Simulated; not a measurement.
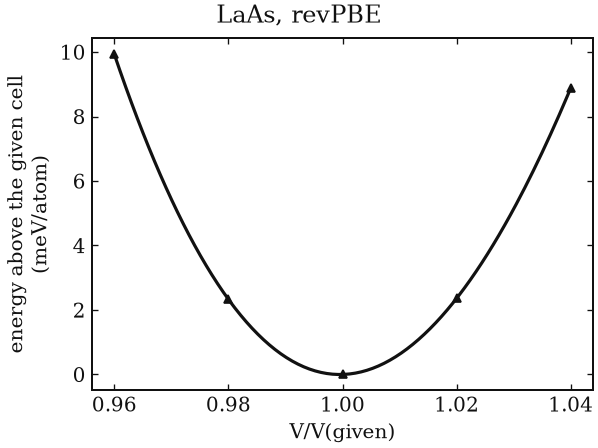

The plot gives the computed energy above the given cell against V/V(given) for LaAs, space group Fm-3m (No. 225) (cell built by us, not taken from a database).

The given structure:
```yaml
crystal:
  lattice:
    - [0.00000, 3.11697, 3.11697]
    - [3.11697, 0.00000, 3.11697]
    - [3.11697, 3.11697, 0.00000]
  atoms:
    - { symbol: La, position: [0.50000, 0.50000, 0.50000] }
    - { symbol: As, position: [0.00000, 0.00000, 0.00000] }
```

How it was computed, with an electronic-structure code: plane-wave density functional theory, PAW datasets, Gaussian smearing 0.05 eV: equation of state, the given zero-pressure cell scaled in volume with shape and atoms relaxed (as far as symmetry leaves them free). Level: revPBE, no spin polarisation. The state reached is without moments.

| setting | value |
| --- | --- |
| exact exchange fraction | 0 |
| fraction rule | fixed |
| exchange screening | 0 1/Å |
| wave cutoff | 420 eV |
| k mesh | 6×6×6 |

V(given) is 30.28 Å³/atom.

From this curve and the settings, what does the calculation give for the pressure at the same points?

The pressure falls from 2.76 GPa at V/V(given) 0.96 to −2.22 GPa at 1.04, and changes sign near 1.00.

```csv
V/V(given),pressure (GPa)
0.96,2.76
0.98,1.30
1.00,-0.01
1.02,-1.18
1.04,-2.22
```

Note: no spin-orbit coupling, which matters for these elements.

Timing: 5 of the runs behind this (revPBE single point; inputs of 2 atoms) took 0.42 to 0.47 s of wall time each (median 0.45 s), on 4 threads of Intel Xeon Platinum 8488C (Sapphire Rapids). Launch command: `dft run input.yaml --threads 4 --pin off --max-ram 6144MiB --backend cpu --events-out ev --progress --plain --runs-dir out`. The hosts were shared, and the program was a development build.
